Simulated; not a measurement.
# Density-of-states calculation, with input and output: YSn3

- system: YSn3 (P1, 4 atoms in the cell)
- method: DFT with r2SCAN, PAW plane waves, no spin polarisation

The structure is a generated one, with these elements put on the sites of a known structure type; it need not be a known phase. Figures and captions count atoms from 1; the log counts them from 0 in places.

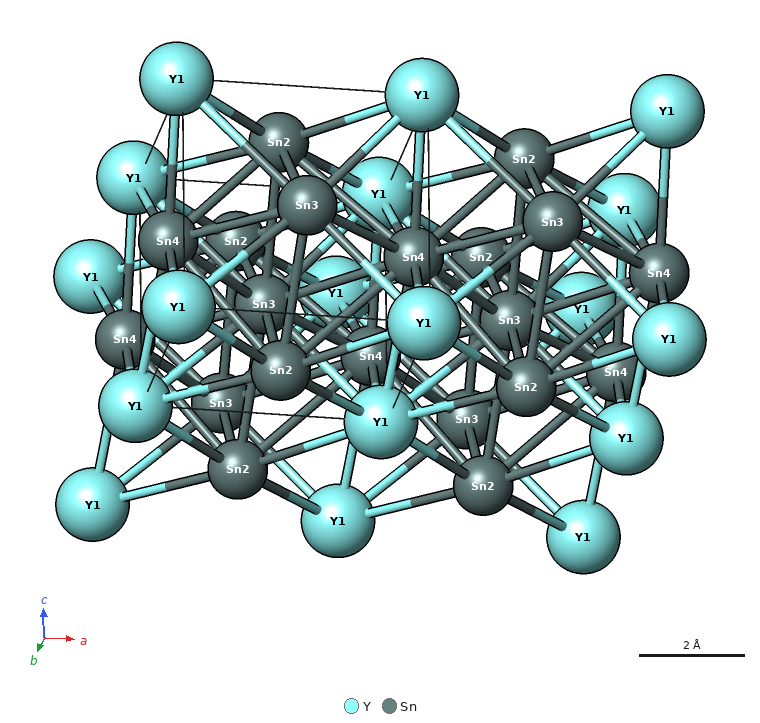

**Figure 1.** The input geometry (ball-and-stick view of the cell of the calculation, set on other vectors, repeated 2 × 2 × 1, seen at an oblique angle; atoms are numbered from 1 in the order of the input).

### Key numbers

```tsv
quantity	value
outcome	converged
space group (tolerance 0.01 Å)	P1 (1)
electrons treated	53
free energy	−21977.1734 eV
Fermi energy	11.594 eV
pressure	−1.31 GPa
electronic character	metal
largest force (length of the vector)	0.482 eV/Å
hardware	1 thread of Arm Neoverse V2, 24 GiB of memory available, shared host
wall time	56 s
peak memory	0.53 GiB
```

### Input file
```yaml
crystal:
  lattice:
    - [4.75384288, -0.00165019, 0.01877565]
    - [-0.00165019, 4.74965325, 0.02505659]
    - [0.01877565, 0.02505659, 4.74888329]
  atoms:
    - { symbol: "Y", position: [0.999748, 0.006928, 0.023529] }
    - { symbol: Sn, position: [0.968486, 0.494882, 0.521676] }
    - { symbol: Sn, position: [0.486753, 0.015367, 0.493689] }
    - { symbol: Sn, position: [0.501167, 0.484755, 0.977556] }
kpoints:
  mp_grid: { grid: [4, 4, 4], shift: [0.0, 0.0, 0.5] }
magnetization:
  spin_polarized: false
scf:
  occupations: { method: fermi_dirac }
  lower_state_search: "off"
  max_iter: 200
hamiltonian:
  pseudopotentials: { kind: paw }
  xc: r2scan
basis:
  ecutwfc: 500
  fft_grid_basis: typed
output:
  forces: true
  stress: true
  eigenvalues: true
  bader: true
  populations: true
  elf: true
  write_potential: true
  volumetric_format: npy
  dos:
    e_range: [-12, 8]
    de: 0.05
    projected: { site_lists: { Sn: [Sn], "Y": ["Y"] } }
  write_density: true
checkpoint:
  read: saved_state
```

Command:
```bash
dft run input.yaml --threads 1 --pin off --max-ram 2560MiB --backend cpu --events-out ev --progress --plain --runs-dir out
```

### What the program printed
```
Engine: dft, aarch64-unknown-linux-gnu
Pseudopotentials: kind: paw
Pseudopotential: Y, paw, valence charge 11, recommended cutoff 500 eV (meta_gga), Y.paw
Pseudopotential: Sn, paw, valence charge 14, recommended cutoff 500 eV (meta_gga), Sn.paw
Functional definition: r2SCAN
  parameter k0 = 0.174
  parameter k1 = 0.065
  parameter a1 = 4.9479
  exchange = r2scan_x(k0 = k0, k1 = k1, a1 = a1)
  correlation = r2scan_c
Crystal: 4 atoms, lattice volume = 107.221 Å³
Basis set: ecut = 500 eV, 2753 PW (Γ), exchange–correlation on 144×144×144 points (64 copies of the dense FFT grid, shifted against one another)
Bands: 32, of which v1, the nominal top of the filled ones, is band 27 counted from 1 (26 counted from 0)
Symmetry: 1 space group operations
Space group: P1 (ITA 1), of the structure as read, at distance tolerance 4.8e-5 Å
k-points: 32 of 64 (time reversal used)
Non-local potential: Y, projectors of the file, l = 0: 3, l = 1: 2, l = 2: 2, l = 3: 1
Non-local potential: Sn, projectors of the file, l = 0: 2, l = 1: 2, l = 2: 2, l = 3: 2
PAW form: soft (Blöchl's): semilocal exchange-correlation on the pseudo side does not see the compensation charge
PAW frozen core: Y, regenerated for the run's functional (the file was generated under x = pbe(κ = 0.804, μ = 0.2195149727645171), c = pbe(β = 0.06672455060314922))
PAW frozen core: Sn, regenerated for the run's functional (the file was generated under x = pbe(κ = 0.804, μ = 0.2195149727645171), c = pbe(β = 0.06672455060314922))
PAW one-centre angular grid: Y, 590 points (default); XC on 160 Gauss nodes
PAW one-centre angular grid: Sn, 590 points (default); XC on 249 of its mesh's 2787 points in the sphere
Initial density: read from a saved state, or passed on in memory by an earlier SCF of this step, an earlier step, the calling program or the single point that the run made first
Initial wavefunctions: pseudopotential atomic-orbital guess
Functional: x = r2scan, c = r2scan; τ floored in thin density (d = 2e-4 eV/Å³)
iter 1 solved again at ethr=1.40e-7 eV; its pass at ethr=3.10e-3 eV (dr2=7.43e-5 eV) is discarded
SCF iter   1: F=-21977.173263 eV  HF=-21977.170824 eV  |F-HF|=2.44e-3  |Δ(HF+E_count)|=         —  Δρ=4.62e-4  dr2=6.78e-5  dr2_τ=2.29e-4  ethr=1.40e-7  ⟨swp⟩=3.7  Hψ=6941  notcnv=0
preconditioner: auto → Kerker (q_TF=auto, 2.426 Å⁻¹)  [metal: Δε(μ)=0.031 eV  Ē_g=19.150 eV  σ=0.100 eV  W_gap=0.08  n_scr=26 (ndim 8)  ℏωp=25.6 eV  f_vac=0.000  D(μ)=2.28/eV (n_scr^D=18)]
SCF iter   2: F=-21977.173357 eV  HF=-21977.173205 eV  |F-HF|=1.52e-4  |Δ(HF+E_count)|=   2.38e-3  Δρ=2.59e-4  dr2=3.24e-5  dr2_τ=1.09e-5  ethr=1.28e-7  ⟨swp⟩=2.0  Hψ=1908  notcnv=0
SCF iter   3: F=-21977.173370 eV  HF=-21977.173368 eV  |F-HF|=2.78e-6  |Δ(HF+E_count)|=   1.62e-4  Δρ=4.12e-5  dr2=2.77e-6  dr2_τ=3.74e-7  ethr=6.11e-8  ⟨swp⟩=2.0  Hψ=1905  notcnv=0
SCF iter   4: F=-21977.173371 eV  HF=-21977.173370 eV  |F-HF|=7.84e-7  |Δ(HF+E_count)|=   2.73e-6  Δρ=1.91e-5  dr2=2.48e-7  dr2_τ=4.89e-8  ethr=5.22e-9  ⟨swp⟩=2.0  Hψ=1845  notcnv=0
SCF iter   5: F=-21977.173371 eV  HF=-21977.173371 eV  |F-HF|=6.46e-9  |Δ(HF+E_count)|=   8.69e-7  Δρ=3.74e-6  dr2=2.17e-8  dr2_τ=4.07e-10  ethr=1.89e-10  ⟨swp⟩=11.2  Hψ=7166  notcnv=0
SCF 1 converged in 5 iterations: F = -21977.173371 eV  dr2 = 2.17e-8
  greatest PAW one-centre occupation: 0.995 electrons in one spin orbital (limit 2), on the Y atom at site 0 (counted from 0), in its partial waves of l = 0
```

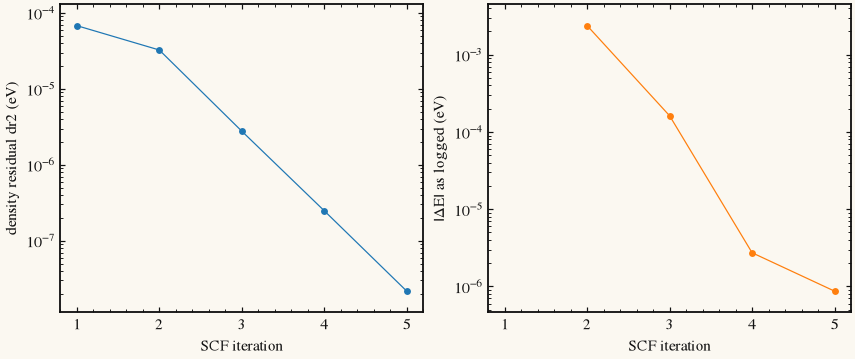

**Figure 2.** Convergence of the self-consistent field: density residual dr2 and size of the energy change against the SCF iteration. The residual falls at every step.

```
SCF converged after 5 iterations
Free energy (F): -21977.173371 eV
Harris-Foulkes:  -21977.173371 eV  (|F-HF|=6.46e-9)
Internal energy: -21977.101391 eV  (E = F + TS)
E sigma→0 (E₀):  -21977.137381 eV
Entropy (-TS):   -0.071980 eV (-17.995 meV/atom)
Fermi energy:    11.593535 eV
--- Per-component energies (eV) ---
  E_band       = -359.698163
  E_kinetic    = 863.882958
  E_local      = -3052.364230  (includes V_loc(G=0)·N_el)
  E_nonlocal   = -49.237755
  E_hartree    = 1761.657874
  E_xc         = -1292.924219
  E_vxc        = -537.170670  (∫ρ·V_xc dr)
  E_paw        = -15318.938378  (= ΣΔE_a)
  E_vpaw       = -1140.491485  (= ΣTr[D̂ρ^β])
  E_aug_tail   = 0.000002  (compensation charges beyond the density's cutoff)
  E_vtau       = 32.363105  (kinetic-family band-sum trace: ∫τ·v_τ [+ j·A + Jᵃ·Aᵃ] dr)
  E_ewald      = -4891.229649
  E_core_change = 2.052006  (= ΣΔE_core)
  E_smearing   = -0.071980  (= −TS)
  E_closure    = 0.000000  (closes the sum)
  Σ components = -21977.173371   (vs F -21977.173371, Δ=0.00e0)
--- Forces (eV/Å), atoms counted from 1 ---
  atom   1  Y     -0.01323290    -0.35295470    -0.16827557
  atom   2  Sn     0.15921744     0.20775583    -0.26796348
  atom   3  Sn     0.08493155    -0.20265506     0.19574445
  atom   4  Sn    -0.23095213     0.34784406     0.24049312
  max |Σ_I F_I| component: 3.60e-5 eV/Å
--- Stress (GPa, compression-positive) ---
       -1.129906       0.088643      -0.101686
        0.088643      -1.375869      -0.402607
       -0.101686      -0.402607      -1.421520
  P = ⅓ Tr σ = -1.3091 GPa (-13.091 kbar)
--- Band table (eV; the first three rows and the last of 32) ---
  k-point 0: bands = ["-33.5616", "-12.9081", "-12.8831", "-12.8800", "-10.8385", "-10.8310", "-10.8205", "-10.8091", "-10.7047", "-10.6953", "-10.6674", "-10.6610", "-10.6544", "-10.6300", "-10.5926", "-10.5754", "-10.5458", "-10.5426", "-10.5159", "0.3976", "5.4846", "6.1735", "8.2700", "8.3338", "8.8422", "11.8641", "12.1895", "12.2930", "12.9344", "13.3451", "13.7378", "14.2914"]
  k-point 1: bands = ["-33.5612", "-12.9306", "-12.8901", "-12.8876", "-10.8333", "-10.7976", "-10.7734", "-10.7521", "-10.7023", "-10.6906", "-10.6601", "-10.6519", "-10.6459", "-10.6326", "-10.6017", "-10.5953", "-10.5917", "-10.5725", "-10.5478", "1.2433", "3.3407", "6.6700", "8.5553", "8.5942", "9.8611", "10.7371", "11.1913", "11.3036", "13.0366", "13.0908", "13.9979", "14.3939"]
  k-point 2: bands = ["-33.5614", "-12.9126", "-12.8965", "-12.8843", "-10.8232", "-10.8071", "-10.8025", "-10.7804", "-10.7051", "-10.6904", "-10.6717", "-10.6596", "-10.6548", "-10.6318", "-10.6136", "-10.5838", "-10.5741", "-10.5423", "-10.5238", "0.8320", "4.4368", "5.9083", "8.4934", "8.5820", "10.0659", "10.3641", "11.2361", "11.9913", "13.2848", "13.6583", "13.9627", "14.5303"]
  k-point 31: bands = ["-33.5603", "-12.9198", "-12.8990", "-12.8948", "-10.7908", "-10.7785", "-10.7708", "-10.7414", "-10.7241", "-10.7203", "-10.7164", "-10.6752", "-10.6689", "-10.6419", "-10.6380", "-10.5816", "-10.5553", "-10.5488", "-10.5209", "3.5353", "3.9461", "4.1234", "6.8996", "7.4581", "7.9038", "7.9718", "12.7198", "13.9288", "14.0656", "14.4936", "14.5749", "14.7705"]
--- Löwdin populations: 4 sites ---
  site symbol       q [e]
     0      Y     10.5799
     1     Sn     14.0821
     2     Sn     14.0764
     3     Sn     14.1191
  spilling = 0.002688 (of n_electrons = 53.000000)
--- Bader charges: 4 sites ---
  site symbol  charge [e]  shift [e]
     0      Y      1.5879     0.0000
     1     Sn     -0.5147     0.0000
     2     Sn     -0.5146     0.0000
     3     Sn     -0.5586     0.0000
  estimated error of the sums over rays = 5.2e-4 e
```

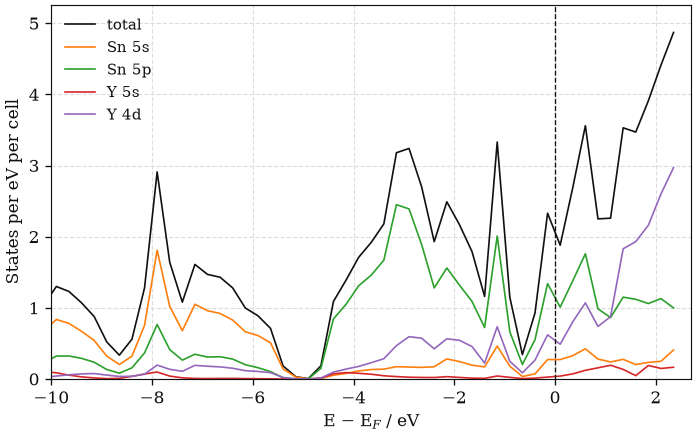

**Figure 3.** Density of states (projected on Löwdin-orthogonalised atomic shells), with energies from the Fermi level. There are states at the Fermi level: a metal at this level of theory.

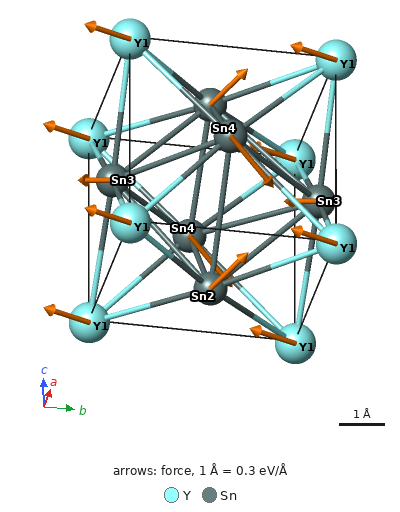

**Figure 4.** Forces on the atoms as orange arrows (ball-and-stick view of the cell of the calculation, set on other vectors, seen at an oblique angle; atoms are numbered from 1 in the order of the input). The largest act on Sn4 (0.48 eV/Å); Y1 (0.39 eV/Å); Sn2 (0.37 eV/Å); Sn3 (0.29 eV/Å). The geometry is not a stationary point of this energy.

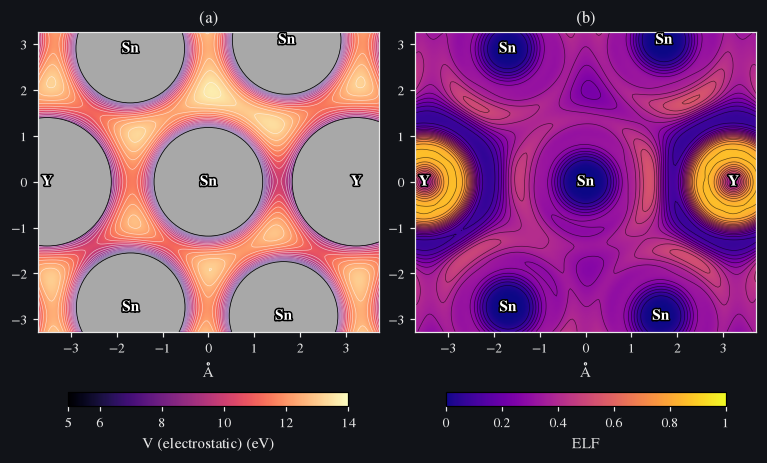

**Figure 5.** (a) electrostatic potential energy of an electron; (b) electron localisation function on the (111) plane of the conventional cell. Grey discs, where drawn, cover atomic cores. Atoms in the plane: Y and Sn. Sn–Sn (3.22 Å): the ELF is about 0.40 at the midpoint; no localised pair between them. Y–Sn (3.33 Å): the ELF peaks at about 0.55 in the valence shell of Sn, 1.4 Å from its nucleus, and drops to about 0.10 between the two atoms, which marks ionic bonding with no shared pair. Sn–Sn (3.34 Å): the ELF is about 0.35 at the midpoint; no shared electron pair. The strong features right at Y lie inside the PAW spheres (semicore, d or f shells) and say nothing about bonding. Outside the cores the potential energy rises away from the atoms and is highest about 2.0 Å from the nearest atoms; outside the discs it spans about 8 eV, and its zero is arbitrary. In a PAW calculation such maps are meaningful between the atoms, not at the nuclei.
